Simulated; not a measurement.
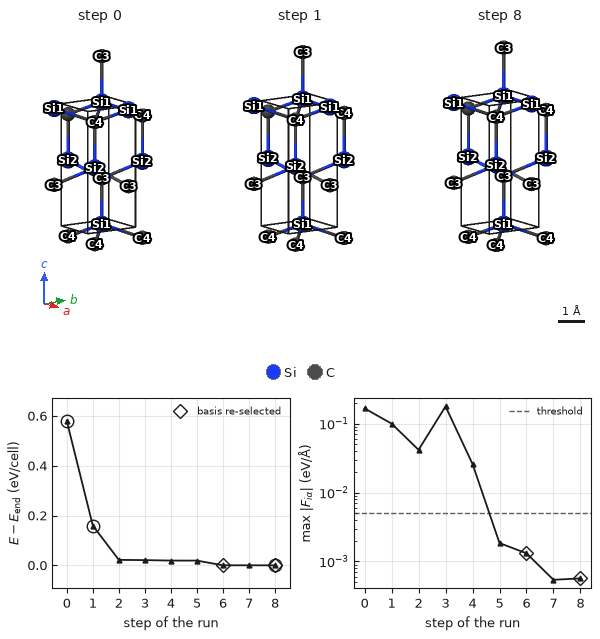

Frames of a relaxation of solid SiC (built on the wurtzite type), marked on the history of the run. Style: ball-and-stick. Shown: the cell of the calculation, slightly off an axis.

The calculation used DFT, PBE, plane waves, PAW.

The input:
```yaml
crystal:
  lattice:
    - [2.9581671127, 0.0, 0.0]
    - [-1.4790835564, 2.5618478682, 0.0]
    - [0.0, 0.0, 4.830686895]
  atoms:
    - { symbol: Si, position: [0.3333333333, 0.6666666667, 0.0] }
    - { symbol: Si, position: [0.6666666667, 0.3333333333, 0.5] }
    - { symbol: C, position: [0.3333333333, 0.6666666667, 0.375] }
    - { symbol: C, position: [0.6666666667, 0.3333333333, 0.875] }
kpoints:
  mp_grid: { grid: [12, 12, 6] }
hamiltonian:
  xc: pbe
scf:
  occupations: { method: fermi_dirac, width: 0.02 }
relax:
  f_tol: 0.005
  cell: {}
output:
  write_density: true
  write_potential: true
  elf: true
  volumetric_format: npy
```

Launched with:
```bash
dft run input.yaml --threads 2 --pin off --max-ram 2211MiB --backend cpu --events-out ev --progress --plain --runs-dir out
```

**What happens along the run?**

The atoms keep their places relative to the cell (all moves are under 0.005 Å). Cell: a = b 2.958 → 3.092 Å (+4.5 %), c 4.831 → 5.074 Å (+5.0 %). Volume +14.7 %. Some distances before and after: Si1–C3 1.812 → 1.907 Å, Si1–C4 1.812 → 1.893 Å. The space group stays P6_3mc (No. 186). Over 6 accepted moves (8 points after the start) the energy falls by 0.580 eV per cell of the calculation. The largest force component goes from 0.17 to 0.00057 eV/Å. Pressure: 38.35 GPa at the start and 0.02 GPa at the end. The SCF was repeated twice at an unchanged geometry on a basis and grid sized afresh for the cell, which shifted the energy by 18.9 meV per cell of the calculation at most. Energy changes below include the shifts from bases selected anew. From step 0 to 1: volume +6.8 %, energy −0.420 eV per cell of the calculation. From step 1 to 8: volume +7.5 %, energy −0.160 eV per cell of the calculation.

| step | E − E(0), meV/atom | largest force component, eV/Å | pressure, GPa | volume, Å³/atom | note |
| --- | --- | --- | --- | --- | --- |
| 0 | 0.00 | 0.1670 | 38.35 | 9.152 |  |
| 1 | -105.10 | 0.1003 | 17.48 | 9.771 |  |
| 2 | -139.55 | 0.0418 | 2.49 | 10.357 |  |
| 3 | -139.80 | 0.1784 | -0.04 | 10.475 |  |
| 4 | -140.27 | 0.0260 | 0.20 | 10.463 |  |
| 5 | -140.29 | 0.0018 | -0.01 | 10.473 |  |
| 6 | -145.00 | 0.0013 | 0.62 | 10.473 | same geometry, new basis |
| 7 | -145.01 | 0.0005 | 0.01 | 10.502 |  |
| 8 | -145.06 | 0.0006 | 0.02 | 10.502 | same geometry, new basis |

Time and hardware: the PBE relaxation behind this (4 atoms in its input) took 19 s on 2 threads of Arm Neoverse V1, with a peak memory of 0.35 GiB. The host was shared, and the program was a development build.
